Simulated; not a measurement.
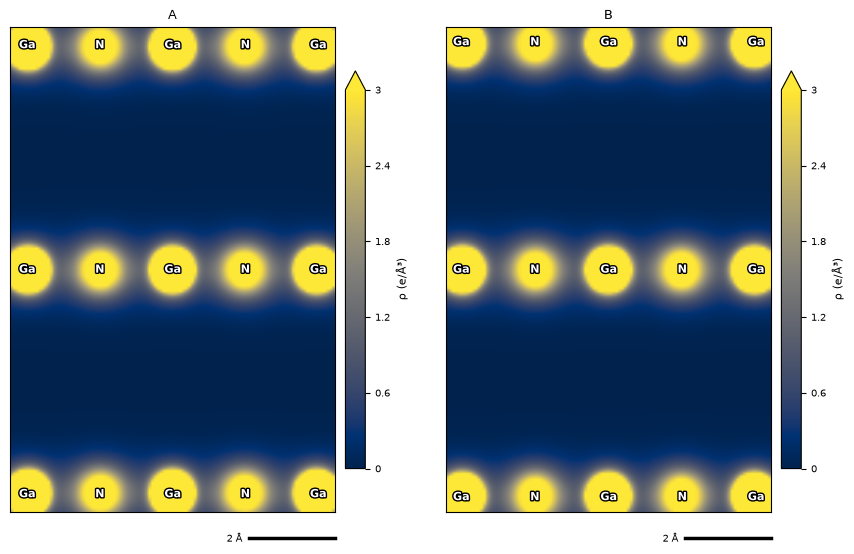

GaN. The valence charge density (pseudo) of two cells that differ in size, on the (11̄0) plane of each (indices in the axes of the calculation cell), at one length scale and on one colour scale; one has 40.2 and the other 41.8 Å³ an atom.

Theory: Kohn-Sham DFT of a periodic cell, PBE, built-in PAW.

Core electrons are frozen (PAW), and the valence fields are smoothed inside the atomic spheres.

> Which panel shows the smaller cell, and what does the compression change?

Panel A is the smaller cell, by 4 % in volume. From the larger cell to the smaller, the shortest Ga–N contact goes from 1.72 to 1.70 Å, and the density at its midpoint from 1.1 to 1.2 e/Å³; the pressure goes from −1.7 to 0.0 GPa; the Kohn–Sham gap goes from 0.99 eV to 1.2 eV.

Cost: two timed runs behind this (PBE single point; inputs of 2 atoms) needed 1.9 s of wall time each, on one thread of Intel Xeon at 2.3 GHz. The hosts were shared, so the times are rough. The program was a development build.
